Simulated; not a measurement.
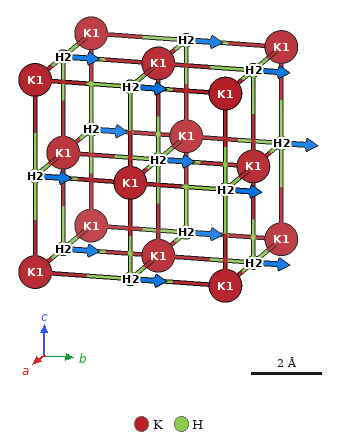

The lowest optical mode of a crystal of KH (a generated structure), space group Fm-3m (No. 225), at the zone centre. The blue arrows are the displacements of the atoms (eigenvector over the root of the mass), of arbitrary overall length and sign. Style: ball-and-stick. Shown: the conventional cell (4 times the calculation's cell), slightly off an axis. Lengths and directions refer to the drawn axes.

All numbers below come from DFT PBE, scalar-relativistic, plane waves, PAW.

The input:
```yaml
crystal:
  lattice:
    - [0.0, 2.8486872045, 2.8486872045]
    - [2.8486872045, 0.0, 2.8486872045]
    - [2.8486872045, 2.8486872045, 0.0]
  atoms:
    - { symbol: K, position: [0.0, 0.0, 0.0] }
    - { symbol: H, position: [0.5, 0.5, 0.5] }
basis:
  ecutwfc: 420
kpoints:
  mp_grid: { grid: [8, 8, 8] }
hamiltonian:
  xc: pbe
scf:
  occupations: { method: fixed }
output:
  eigenvalues: true
phonons:
  method: dfpt
  dielectric: true
  rigid_motions: translations
  eigenvectors: true
  qmesh: [4, 4, 4]
  temperatures: { t_max: 1000, t_step: 100 }
  qpath:
    path:
      - [[0.0, 0.0, 0.0], [0.5, 0.0, 0.5], [0.625, 0.25, 0.625]]
      - [[0.375, 0.375, 0.75], [0.0, 0.0, 0.0], [0.5, 0.5, 0.5], [0.5, 0.25, 0.75], [0.5, 0.0, 0.5]]
    npoints: 8
```

Launched with:
```bash
dft run input.yaml --threads 1 --pin off --max-ram 2048MiB --backend cpu --events-out ev --progress --plain --runs-dir out
```

Frequencies are those without the non-analytic (LO–TO) term.

Is the structure stable against all modes at this point?

Answer. Yes: this softest mode has a real frequency, and so have all others here. That speaks for this wave vector alone: the rest of the zone isn't judged here. This is the T₁u mode (triply degenerate; one member of the set is drawn) at 434 cm⁻¹, the only optical level, infrared-active by symmetry. The K atoms hardly move; the H sublattice moves as a whole against them, along b; it stretches short H–K bonds (2.85 Å); the kinetic energy is shared as H 97 %, K 3 %. Its infrared intensity is 69 (D/Å)²/amu for the set. The value is the transverse one; the longitudinal partner lies at 761 cm⁻¹.

Cost: the PBE phonon run behind this took 2.2 min (wall time) on one thread of Arm Neoverse V2, with a peak memory of 0.71 GiB. The host was shared with other jobs. The program was a development build.
